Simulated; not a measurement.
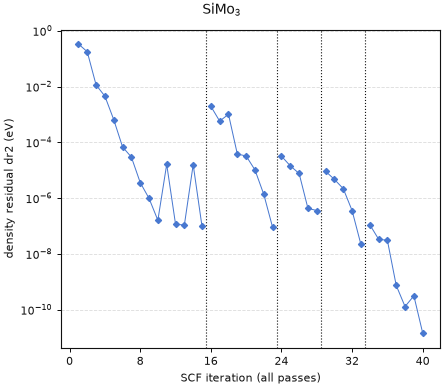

The plot shows the SCF iterations of a calculation: density residual dr2. Each stretch between dotted lines is the SCF of one geometry step of a relaxation. The starting density is a sum of atomic densities corrected by a trained network. Pass 5 re-solves the same geometry on a plane-wave basis chosen afresh for the new cell.

SiMo$_{3}$ (4 atoms in the cell), run with an electronic-structure code.

```
crystal:
  lattice:
    - [3.5875617196, 0.0, 0.0]
    - [0.0, 3.5875617196, 0.0]
    - [0.0, 0.0, 5.2733473424]
  atoms:
    - { symbol: Si, position: [0.0, 0.0, 0.5] }
    - { symbol: Mo, position: [0.0, 0.0, 0.0] }
    - { symbol: Mo, position: [0.5, 0.5, 0.5] }
    - { symbol: Mo, position: [0.5, 0.5, 0.0] }
basis:
  ecutwfc: 420
kpoints:
  mp_grid: { grid: [14, 14, 10] }
hamiltonian:
  xc: pbe
scf:
  occupations: { method: fixed }
  max_iter: 100
output:
  forces: true
  eigenvalues: true
  stress: true
relax:
  adjacent_minimum: "off"
  f_tol: 0.01
  max_steps: 80
  cell: { stress_tol: 0.05 }
```

Launched with:
```bash
dft run input.yaml --threads 1 --pin off --max-ram 2560MiB --backend cpu --events-out ev --progress --plain --runs-dir out
```

**Did the calculation converge?**

It converged, after 40 iterations in all. There are 5 passes, of 15, 8, 5, 5 and 7 iterations. In pass 1 (steps counted along the axis), the residual falls unevenly and jumps up by a factor of two or more twice on the way down, most sharply at step 14 (by a factor of about 100). The relaxation met its thresholds.

**Is anything amiss with this input?**

The input holds an odd setting (fixed occupations whatever the gap). The SCF closed; whether the result suffers isn't judged here.

Run time: the run behind this (4 atoms in its input) took 2.1 min of wall time on one thread of Arm Neoverse V1, with a peak memory of 0.55 GiB. The host was shared with other jobs. The program was a development build.
